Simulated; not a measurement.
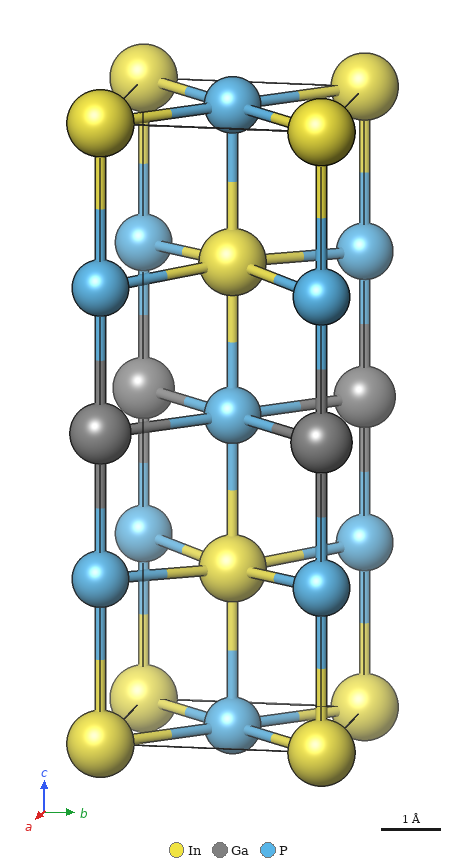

Crystal structure, ball-and-stick style, seen slightly off an axis. The frame is the simulation cell; atoms at its boundary are shown with their periodic copies.

```xyz
8
Lattice="3.8665 0.0000 0.0000 0.0000 3.8665 0.0000 0.0000 0.0000 10.8854" Properties=species:S:1:pos:R:3 pbc="T T T"
In    0.0000    3.8665    0.0000
In    1.9333    1.9333    2.7560
In    1.9333    1.9333    8.1294
Ga    0.0000    3.8665    5.4427
P     0.0000    0.0000    2.8892
P     1.9333    1.9333    5.4427
P     0.0000    0.0000    7.9962
P     1.9333    1.9333    0.0000
```

Results below were computed with DFT PBE, scalar-relativistic, plane waves, PAW; the settings were a basis cut at 420 eV, a 10×10×4 k-point grid, Gaussian smearing of 0.1 eV, no spin polarisation.

**How are the electrons shared out in a Bader analysis?**

In +0.86 to +0.89 e; Ga +0.76 e; P -0.89 to -0.79 e.

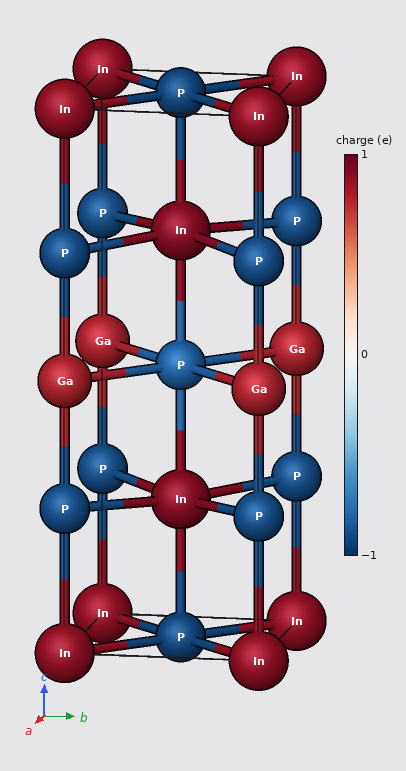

The atoms coloured by those charges.

Source of the structure: a structure type filled with these elements by a generator (whether the compound takes this form wasn't checked). Earlier steps of the study may have refined or changed the cell and positions. The program was used for an electronic-structure calculation on it.

The PBE single point behind this (8 atoms in its input) took 4 min (wall time) on one thread of Intel Xeon at 2.7 GHz, with a peak memory of 0.96 GiB. Launch command: `dft run input.yaml --threads 1 --pin off --max-ram 2560MiB --backend cpu --events-out ev --progress --plain --runs-dir out`. The host was shared, so the time is rough. The program was a development build.
